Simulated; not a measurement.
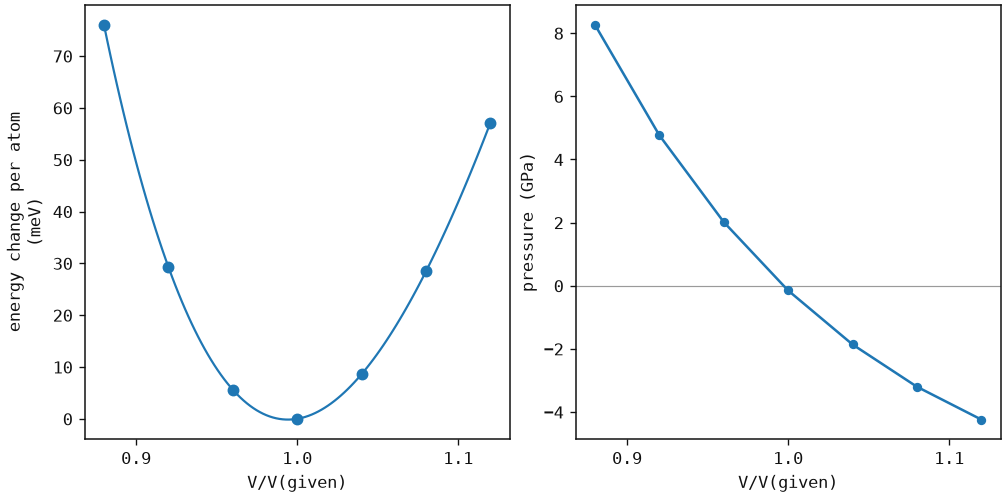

The figure shows the energy change per atom and pressure against V/V(given) for Te, space group P6/mmm (No. 191).

Cell as given: a = 5.587 Å, b = 5.587 Å, c = 3.285 Å, α = 90.00°, β = 90.00°, γ = 120.00°; 3 atoms.

Method: plane-wave DFT, scalar-relativistic PAW made under PBE with cores redone for the functional, no dispersion; the given relaxed cell is scaled uniformly, energy at zero smearing counts from the unscaled cell, pressure at the given Fermi-Dirac smearing is positive in compression. Level: revPBE, no spin polarisation.

```tsv
setting	value
wave cutoff	420 eV
smearing width	0.1 eV
k mesh	8×8×11
```

V(given) is 29.60 Å³/atom.

### Give the fitted equation-of-state parameters.

A third-order Birch–Murnaghan fit gives V0 = 29.43 Å³/atom, B0 = 49.3 GPa and B′ = 4.9.

### Read off the course of the pressure.

It falls from 8.27 GPa at V/V(given) 0.88 to −4.24 GPa at 1.12, and changes sign near 1.00.

Time and hardware: 7 timed runs behind this (revPBE equation of state; inputs of 3 atoms) needed 3.8 to 5.7 s of wall time each (median 4.3 s), on 2 threads of Intel Xeon Platinum 8488C (Sapphire Rapids). The hosts were shared, and the program was a development build.
